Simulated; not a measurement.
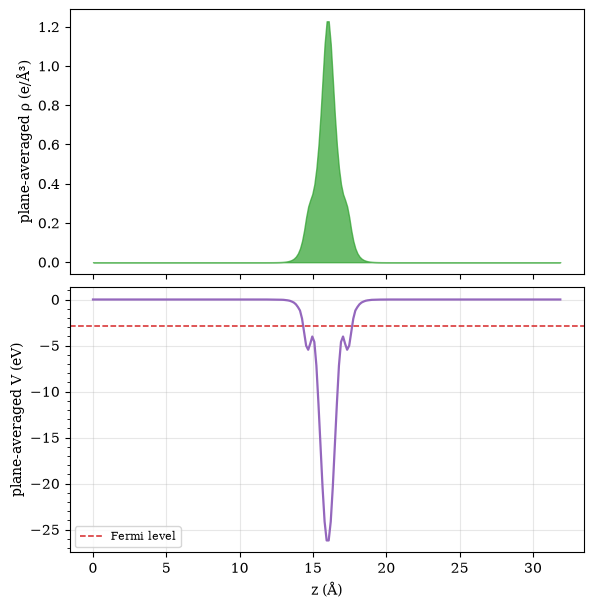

The picture shows: HC (slab). Plane average of the electrostatic potential energy of an electron and of the valence pseudo-density across the slab.

Not relaxed (largest force 0.8 eV/Å).

Computed with DFT PBE+D3(BJ), scalar-relativistic, plane waves, PAW.

The density is the valence pseudo-density of a PAW calculation; it isn't the true density close to the nuclei.

```
CELL_PARAMETERS angstrom
2.40600 0.00000 0.00000
-1.20300 2.08366 0.00000
0.00000 0.00000 32.00000
ATOMIC_POSITIONS crystal
C 0.33333 0.66667 0.50732
C 0.66667 0.33333 0.49268
H 0.33333 0.66667 0.54272
H 0.66667 0.33333 0.45728
```

> How far above the Fermi level of the calculation is the vacuum level?

2.9 eV. The slab has a gap, so where the Fermi level lies in it, or at its edge, is a convention, and this isn't a work function in the metallic sense.

> How thick is the slab, and how wide the vacuum?

The outermost nuclei are 2.7 Å apart, in 4 atomic planes; the rest of the cell's height, 29.3 Å, is vacuum.

Timing: the PBE+D3(BJ) single point behind this (4 atoms in its input) took 3 s on one thread of Intel Xeon Platinum 8375C (Ice Lake), with a peak memory of 0.43 GiB. The host was shared with other jobs. The program was a development build.
